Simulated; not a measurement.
**AlN: geometry relaxation**

- system: AlN (Fm-3m, 2 atoms in the cell)
- method: DFT PBE, scalar-relativistic, plane waves, PAW, no spin polarisation

The structure was made by a generator, so it may or may not be a known phase. Figures and captions count atoms from 1; the log counts them from 0 in places.

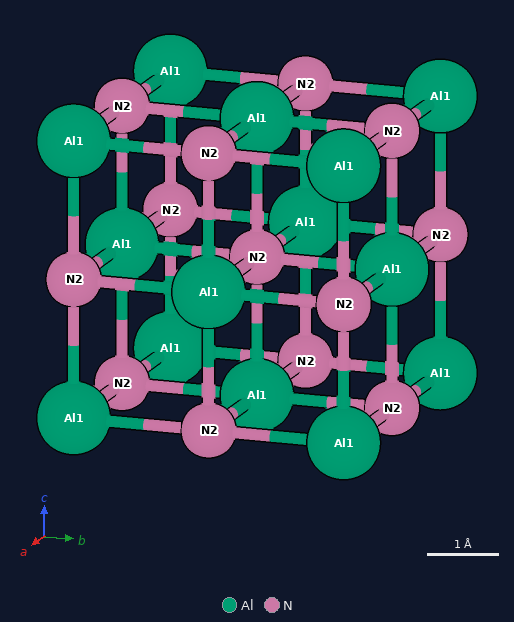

Figure 1. The input geometry (ball-and-stick view of the cell 4 times as large as that of the calculation, set on its symmetry axes, seen slightly off an axis; atoms are numbered from 1 in the order of the input). An atom can appear more than once, as a periodic image. Near neighbours in the periodic cell (some may lie outside the picture): Al has 6 N at 2.04 Å; N has 6 Al at 2.04 Å.

The input:
```yaml
crystal:
  lattice:
    - [0.0, 2.0352648426, 2.0352648426]
    - [2.0352648426, 0.0, 2.0352648426]
    - [2.0352648426, 2.0352648426, 0.0]
  atoms:
    - { symbol: Al, position: [0.0, 0.0, 0.0] }
    - { symbol: "N", position: [0.5, 0.5, 0.5] }
basis:
  ecutwfc: 420
kpoints:
  mp_grid: { grid: [10, 10, 10] }
hamiltonian:
  xc: pbe
scf:
  occupations: { method: gaussian, width: 0.02 }
output:
  forces: true
  stress: true
  eigenvalues: true
  write_density: true
  write_potential: true
  elf: true
  volumetric_format: npy
relax:
  adjacent_minimum: "off"
  f_tol: 0.01
  max_steps: 80
  cell: { stress_tol: 0.05 }
```

Run on 1 thread of Arm Neoverse V2, 112 GiB of memory available, shared host.

Command:
```bash
dft run input.yaml --threads 1 --pin off --max-ram 2560MiB --backend cpu --events-out ev --progress --plain --runs-dir out
```

The program's output:
```
Engine: dft, aarch64-unknown-linux-gnu
Pseudopotentials: kind: paw
Pseudopotential: Al, paw, valence charge 3, recommended cutoff 420 eV (normal), Al.paw
Pseudopotential: N, paw, valence charge 5, recommended cutoff 420 eV (normal), N.paw
Functional definition: PBE
  parameter kappa = 0.804
  parameter beta = 0.06672455060314922
  exchange = pbe_x(kappa = kappa, mu = beta*pi^2/3)
  correlation = pbe_c(beta = beta)
Crystal: 2 atoms, lattice volume = 16.861 Å³
Basis set: ecut = 420 eV, 331 PW (Γ), exchange–correlation on 40×40×40 points (8 copies of the dense FFT grid, shifted against one another)
Bands: 8, of which v1, the nominal top of the filled ones, is band 4 counted from 1 (3 counted from 0)
Symmetry: 48 space group operations
Space group: Fm-3m (ITA 225), of the structure as read, at distance tolerance 2.6e-5 Å
k-points: 47 of 1000
Non-local potential: Al, projectors of the file, l = 0: 2, l = 1: 2, l = 2: 1
Non-local potential: N, projectors of the file, l = 0: 2, l = 1: 2, l = 2: 1
PAW form: soft (Blöchl's): semilocal exchange-correlation on the pseudo side does not see the compensation charge
PAW one-centre angular grid: Al, 110 points (default); XC on 64 Gauss nodes
PAW one-centre angular grid: N, 110 points (default); XC on 64 Gauss nodes
Initial density: superposition of atomic densities (neutral atoms: chi_scale 0, normalization atom), corrected by the library's trained network
Initial wavefunctions: pseudopotential atomic-orbital guess
Functional: x = pbe(κ = 0.804, μ = 0.2195149727645171), c = pbe(β = 0.06672455060314922)
SCF iter   1: F=—  HF=-923.916565 eV  |F-HF|=—  |Δ(HF+E_count)|=         —  Δρ=1.24e-3  dr2=6.20e-5  ethr=1.77e-3  ⟨swp⟩=4.7  Hψ=2587  notcnv=0
preconditioner: auto → none  [insulator: Δε(μ)=4.435 eV  Ē_g=16.574 eV  σ=0.020 eV  W_gap=1.00  n_scr=0 (ndim 8)  ℏωp=25.6 eV  f_vac=0.000  D(μ)=0.00/eV (n_scr^D=0)  ε∞_Penn≈3.4]
SCF iter   2: F=—  HF=-923.916652 eV  |F-HF|=—  |Δ(HF+E_count)|=   8.75e-5  Δρ=6.31e-4  dr2=1.60e-5  ethr=7.75e-7  ⟨swp⟩=2.0  Hψ=1013  notcnv=0
SCF iter   3: F=—  HF=-923.916707 eV  |F-HF|=—  |Δ(HF+E_count)|=   5.41e-5  Δρ=8.94e-5  dr2=1.15e-6  ethr=2.01e-7  ⟨swp⟩=2.6  Hψ=592  notcnv=0
SCF iter   4: F=—  HF=-923.916706 eV  |F-HF|=—  |Δ(HF+E_count)|=   2.00e-7  Δρ=3.22e-5  dr2=1.17e-7  ethr=1.44e-8  ⟨swp⟩=2.1  Hψ=534  notcnv=0
iter 5 did not close the SCF: its close was put off for the readings that it lacked (scf_convergence_deferred on its scf_iter line)
SCF iter   5: F=-923.916706 eV  HF=-923.916706 eV  |F-HF|=5.23e-9  |Δ(HF+E_count)|=   2.91e-8  Δρ=1.32e-5  dr2=1.39e-8  ethr=1.46e-9  ⟨swp⟩=2.0  Hψ=509  notcnv=0
SCF iter   6: F=-923.916706 eV  HF=-923.916706 eV  |F-HF|=1.38e-11  |Δ(HF+E_count)|=  2.21e-10  Δρ=5.71e-7  dr2=2.71e-11  ethr=1.74e-10  ⟨swp⟩=4.3  Hψ=1693  notcnv=0
SCF 1 converged in 6 iterations: F = -923.916706 eV  dr2 = 2.71e-11
  greatest PAW one-centre occupation: 0.784 electrons in one spin orbital (limit 2), on the N atom at site 1 (counted from 0), in its partial waves of l = 0
relax step   1: F+E_penalty+E_count = -923.91670631 eV  Δ(F+E_penalty+E_count) = +0.000e0 eV  max|allowed force component| = 5.045e-30 eV/Å  Δτ_max = 0.0000 Å  P = +0.003 GPa  Ω = 16.861 Å³  (6 SCF iters, dr2 threshold 1.00e-7 eV, accepted)
Initial density: handed on by an earlier stage of this run
Initial wavefunctions: pseudopotential atomic-orbital guess (no wavefunctions were taken with the density)
iter 1 solved again at ethr=1.47e-8 eV; its pass at ethr=3.10e-3 eV (dr2=1.18e-6 eV) is discarded
SCF iter   1: F=—  HF=-923.916700 eV  |F-HF|=—  |Δ(HF+E_count)|=         —  Δρ=3.54e-6  dr2=1.36e-9  ethr=1.47e-8  ⟨swp⟩=3.4  Hψ=3797  notcnv=0
preconditioner: auto → none  [insulator: Δε(μ)=4.435 eV  Ē_g=16.576 eV  σ=0.020 eV  W_gap=1.00  n_scr=0 (ndim 8)  ℏωp=25.6 eV  f_vac=0.000  D(μ)=0.00/eV (n_scr^D=0)  ε∞_Penn≈3.4]
SCF iter   2: F=—  HF=-923.916706 eV  |F-HF|=—  |Δ(HF+E_count)|=   5.84e-6  Δρ=3.31e-6  dr2=1.43e-9  ethr=1.70e-11  ⟨swp⟩=2.3  Hψ=595  notcnv=0
SCF iter   3: F=—  HF=-923.916706 eV  |F-HF|=—  |Δ(HF+E_count)|=  3.28e-10  Δρ=1.44e-6  dr2=2.14e-10  ethr=1.70e-11  ⟨swp⟩=1.9  Hψ=475  notcnv=0
SCF iter   4: F=—  HF=-923.916706 eV  |F-HF|=—  |Δ(HF+E_count)|=  1.93e-12  Δρ=7.69e-7  dr2=5.13e-11  ethr=2.67e-12  ⟨swp⟩=1.0  Hψ=376  notcnv=0
SCF iter   5: F=-923.916706 eV  HF=-923.916706 eV  |F-HF|=1.14e-13  |Δ(HF+E_count)|=  2.15e-11  Δρ=7.08e-8  dr2=4.61e-13  ethr=1.00e-12  ⟨swp⟩=5.1  Hψ=1286  notcnv=0
SCF 2 converged in 5 iterations: F = -923.916706 eV  dr2 = 4.61e-13
relax step   2: F+E_penalty+E_count = -923.91670631 eV  Δ(F+E_penalty+E_count) = -4.775e-12 eV  max|allowed force component| = 6.344e-30 eV/Å  Δτ_max = 0.0000 Å  P = +0.003 GPa  Ω = 16.861 Å³  stress off target by 3.39e-3 GPa  SCF on the basis re-selected at this cell (its energy is not comparable with the rows above)  (5 SCF iters)
```

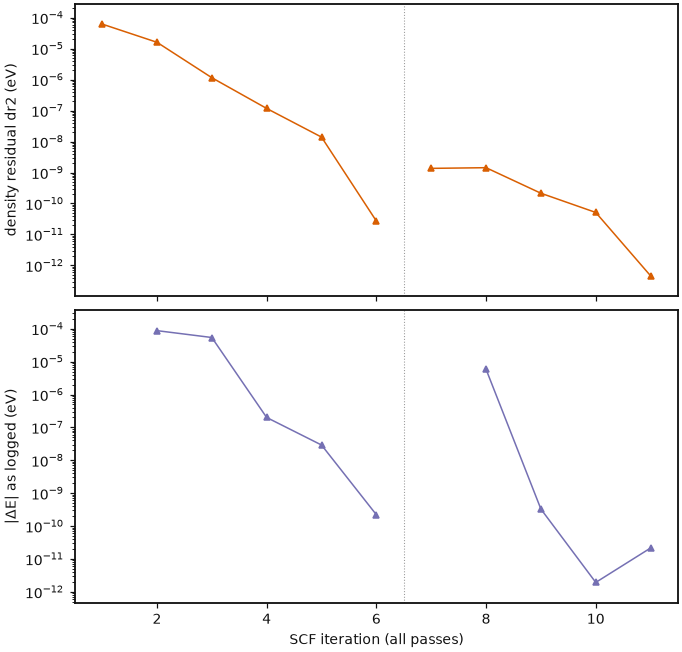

Figure 2. Convergence of the self-consistent field: density residual dr2 and size of the energy change against the SCF iteration. The dotted lines part the SCF passes of the relaxation: geometry steps, rejected trials and re-solves on a re-selected basis. The passes take 6 and 5 iterations.

```
basis re-selected at this cell: Δ(F+E_penalty+E_count) = -4.775e-12 eV, ΔP = -0.000 GPa vs the last step (what re-selecting the basis moved, of the pressure what is left beyond the Pulay correction that the steps carried, after the strain that the cell walked since its last selection, with what the two solves' SCF thresholds leave and, on support functions, any second-order correction that the steps lacked; it is no measure of the basis error at this ecutwfc). This SCF's stress stands 3.39e-3 GPa from its target on what of the cell is left free (relax.cell.stress_tol is 5.00e-2 GPa) and its largest allowed force component is 6.34e-30 eV/Å (relax.f_tol is 1.00e-2 eV/Å): within both
SCF converged after 5 iterations
Free energy (F): -923.916706 eV
Harris-Foulkes:  -923.916706 eV  (|F-HF|=1.14e-13)
Internal energy: -923.916706 eV  (E = F + TS)
E sigma→0 (E₀):  -923.916706 eV
Fermi energy:    13.161633 eV
--- Per-component energies (eV) ---
  E_band       = 37.190411
  E_kinetic    = 162.008762
  E_local      = -171.176963  (includes V_loc(G=0)·N_el)
  E_nonlocal   = 54.097228
  E_hartree    = 62.331876
  E_xc         = -102.919703
  E_vxc        = -109.561188  (∫ρ·V_xc dr)
  E_paw        = -594.708512  (= ΣΔE_a)
  E_vpaw       = -22.841271  (= ΣTr[D̂ρ^β])
  E_aug_tail   = 0.000098  (compensation charges beyond the density's cutoff)
  E_ewald      = -333.549493
  E_smearing   = -0.000000  (= −TS)
  E_closure    = 0.000000  (closes the sum)
  Σ components = -923.916706   (vs F -923.916706, Δ=0.00e0)
--- Forces (eV/Å), atoms counted from 1 ---
  atom   1  Al    -0.00000000     0.00000000     0.00000000
  atom   2  N      0.00000000    -0.00000000     0.00000000
  max |Σ_I F_I| component: 1.15e-29 eV/Å
--- Stress (GPa, compression-positive) ---
        0.003389       0.000000      -0.000000
        0.000000       0.003389       0.000000
       -0.000000       0.000000       0.003389
  P = ⅓ Tr σ = 0.0034 GPa (0.034 kbar)
--- Band table (eV; the first three rows and the last of 47) ---
  k-point 0: bands = ["-6.4126", "10.9439", "10.9439", "10.9439", "16.3242", "22.9877", "22.9877", "22.9877"]
  k-point 1: bands = ["-6.2117", "9.9258", "10.8254", "10.8254", "16.9664", "22.1057", "23.2783", "23.2783"]
  k-point 2: bands = ["-5.6277", "7.8086", "10.5380", "10.5380", "17.6633", "21.5755", "23.4382", "23.4382"]
  k-point 46: bands = ["-2.1547", "4.7822", "6.0285", "7.1819", "18.3497", "20.1482", "22.7500", "23.5556"]
--- Relaxed structure (1 steps of the walk, 1 accepted, 1 SCFs on fresh bases) ---
  F+E_penalty+E_count = -923.91670631 eV   max|allowed force component| = 6.344e-30 eV/Å   (the final SCF, on the basis selected at the relaxed cell)
  cell:  # Å, volume = 16.8614 Å³
    - [0.0, 2.0352648426, 2.0352648426]
    - [2.0352648426, 0.0, 2.0352648426]
    - [2.0352648426, 2.0352648426, 0.0]
  atoms:
    - { symbol: Al, position: [0.0, 0.0, 0.0] }
    - { symbol: N, position: [0.5, 0.5, 0.5] }
```

Trajectory as extended XYZ (Å, eV, eV/Å), 2 frames, from step=1 to step=2:
```
2
Lattice="0.0000 2.0353 2.0353 2.0353 0.0000 2.0353 2.0353 2.0353 0.0000" Properties=species:S:1:pos:R:3:forces:R:3 step=1 energy=-923.91671 pressure_GPa=0.00
Al    0.0000    0.0000    0.0000    0.0000   0.0000   0.0000
N     2.0353    2.0353    2.0353    0.0000   0.0000   0.0000
2
Lattice="0.0000 2.0353 2.0353 2.0353 0.0000 2.0353 2.0353 2.0353 0.0000" Properties=species:S:1:pos:R:3:forces:R:3 step=2 energy=-923.91671 pressure_GPa=0.00
Al    0.0000    0.0000    0.0000    0.0000   0.0000   0.0000
N     2.0353    2.0353    2.0353    0.0000   0.0000   0.0000
```

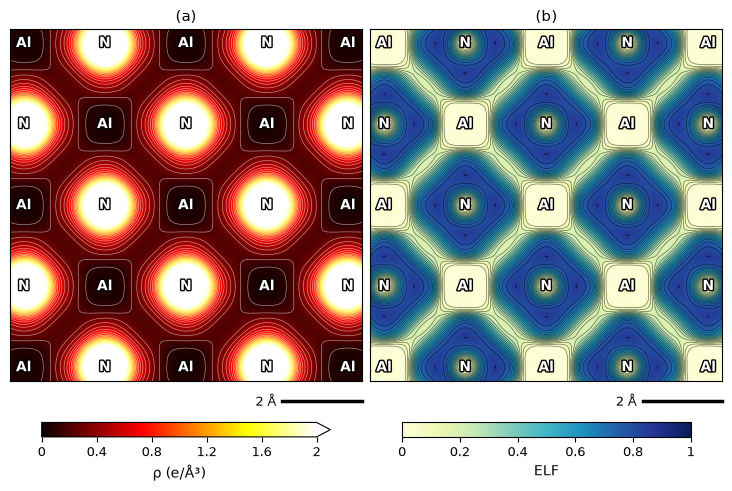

Figure 3. (a) valence electron density; (b) electron localisation function on the (100) plane of the conventional cell. Al–N (2.04 Å): ρ is about 0.51 e/Å³ halfway; the ELF is about 0.80 at the midpoint. Away from the nuclei the density in this plane falls to 0.2 e/Å³ at its lowest. The plotted fields are those of the smooth pseudo-waves, so they aren't physical inside the PAW spheres.

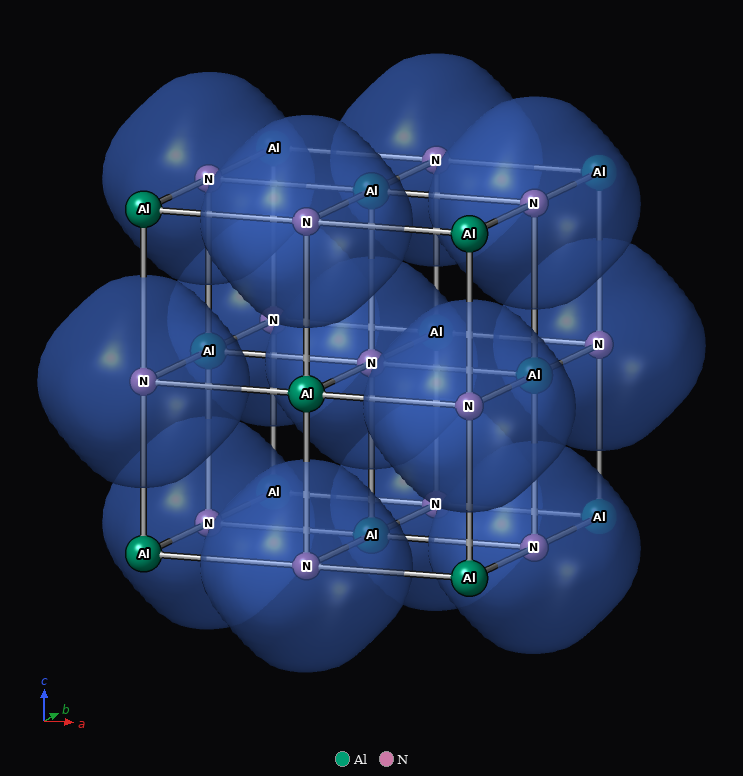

Figure 4. Isosurface of the valence charge density (pseudo) at 0.3 e/Å³ (blue), seen slightly off an axis. Sticks mark near contacts. The outline is the cell set on symmetry axes. At this value the density breaks into separate islands; it holds about 75 % of the electrons treated as valence. On the grid the lowest density along these lines, outside the cores, is 0.43 e/Å³ (Al–N, 2.04 Å).

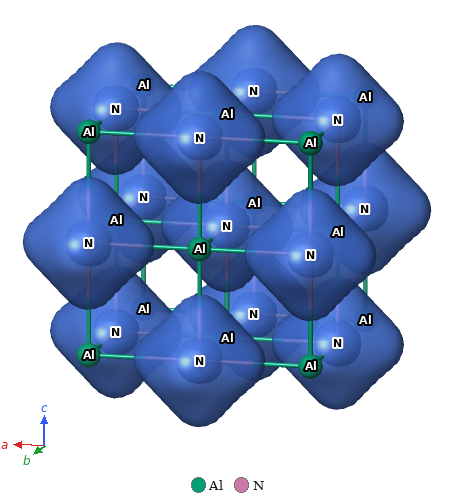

Figure 5. Isosurface of the electron localisation function at 0.65 (blue), seen at an oblique angle. Core shells and regions of very low density are left out. Sticks mark near contacts. The outline is the cell set on symmetry axes. Profiles from the grid: Al–N (2.04 Å): the ELF is about 0.80 at the midpoint.

Summary:

- outcome: converged
- space group (tolerance 0.01 Å): Fm-3m (225)
- electrons treated: 8
- free energy: −923.9167 eV
- Fermi energy: 13.162 eV
- gap on the k-point mesh: 4.44 eV
- pressure: 0.00 GPa
- final volume: 16.86 Å³
- largest force (length of the vector) at the end: under 0.001 eV/Å
- final cell: a = 2.878 Å, b = 2.878 Å, c = 2.878 Å, α = 60.00°, β = 60.00°, γ = 60.00°
- wall time: 1.3 s
- peak memory: 0.26 GiB
